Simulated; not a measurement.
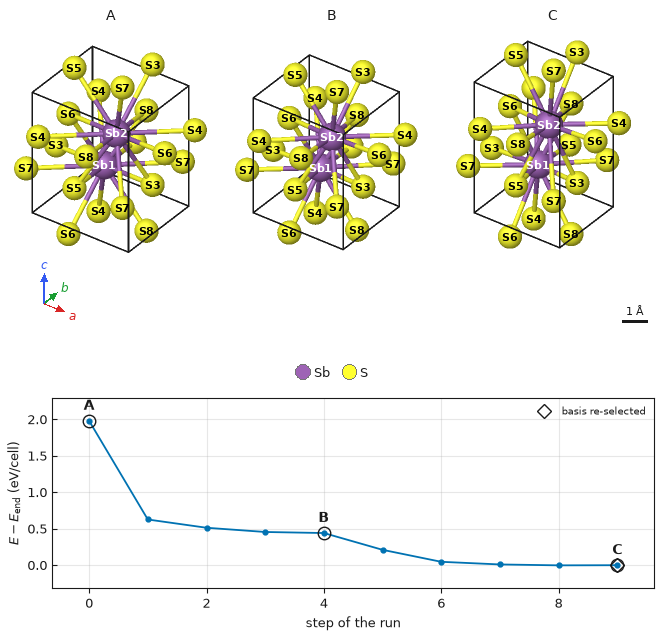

Frames of a relaxation of crystalline SbS3 (built on the Ni3Sn (D0_19)_194 type) (coarse preliminary run), marked on the history of the run. Style: ball-and-stick. Shown: the cell of the calculation, slightly off an axis.

Case: Ni3Sn (D0_19) type (P6_3/mmc, No. 194).

All numbers below come from DFT r2SCAN, scalar-relativistic, plane waves, PAW.

Input file:
```yaml
crystal:
  lattice:
    - [6.4278383384, 0.0, 0.0]
    - [-3.2139191692, 5.5666712924, 0.0]
    - [0.0, 0.0, 5.1593320326]
  atoms:
    - { symbol: Sb, position: [0.3333333333, 0.6666666667, 0.25] }
    - { symbol: Sb, position: [0.6666666667, 0.3333333333, 0.75] }
    - { symbol: S, position: [0.833, 0.666, 0.25] }
    - { symbol: S, position: [0.167, 0.833, 0.75] }
    - { symbol: S, position: [0.334, 0.167, 0.25] }
    - { symbol: S, position: [0.167, 0.334, 0.75] }
    - { symbol: S, position: [0.833, 0.167, 0.25] }
    - { symbol: S, position: [0.666, 0.833, 0.75] }
basis:
  ecutwfc: 500
kpoints:
  mp_grid: { grid: [3, 3, 4] }
hamiltonian:
  xc: r2scan
scf:
  occupations: { method: gaussian, width: 0.1 }
  lower_state_search: "off"
output:
  forces: true
  stress: true
  eigenvalues: true
relax:
  adjacent_minimum: "off"
  f_tol: 0.04
  max_steps: 70
  cell: { stress_tol: 0.4 }
```

Launched with:
```bash
dft run input.yaml --threads 1 --pin off --max-ram 2560MiB --backend cpu --events-out ev --progress --plain --runs-dir out
```

> What happens along the run?

The energy falls by 1.980 eV per cell of the calculation in 8 accepted moves (9 points after the start). Largest force component: 0.54 eV/Å at the start, 0.02 eV/Å at the end. The pressure goes from −10.58 to 0.09 GPa. At 1 point the geometry stayed and the basis and grid were re-selected for the new cell (energy shift of 1.9 meV per cell of the calculation at most each time). The largest moves relative to the cell, 0.19 Å, are those of S3, S4, S5, S6, S7 and S8. S7 goes along [−1 1 0]. Sb stays in place. Cell: a = b 6.428 → 5.702 Å (−11.3 %), c 5.159 → 5.597 Å (+8.5 %). Volume −14.6 %. Among the contacts that change: S3–S5 3.207 → 2.519 Å, Sb1–S3 3.214 → 2.858 Å, Sb1–S4 3.176 → 3.154 Å. The space group stays P6_3/mmc (No. 194). Energy changes below include the shifts from bases selected anew. From step 0 to 4: S atoms move most (0.12 Å), volume −17.0 %, energy −1.539 eV per cell of the calculation. From step 4 to 9: S atoms move most (0.07 Å), volume +2.8 %, energy −0.441 eV per cell of the calculation.

```tsv
step	E − E(0), meV/atom	largest force component, eV/Å	pressure, GPa	volume, Å³/atom	note
0	0.00	0.5390	-10.58	23.076	
1	-169.13	0.2881	-4.10	20.022	
2	-183.29	0.1457	3.01	18.485	
3	-190.54	0.0380	-0.24	19.138	
4	-192.34	0.0189	-0.17	19.163	
5	-221.14	0.0069	0.38	19.148	
6	-241.68	0.1085	2.00	18.994	
7	-246.22	0.0078	0.68	19.387	
8	-247.76	0.0192	0.09	19.699	
9	-247.52	0.0196	0.09	19.699	same geometry, new basis
```

Timing: the r2SCAN cell relaxation behind this (8 atoms in its input) took 2.7 min of wall time on one thread of AMD EPYC 7R43 (Zen 3), with a peak memory of 0.89 GiB. The host was shared, and the program was a development build.
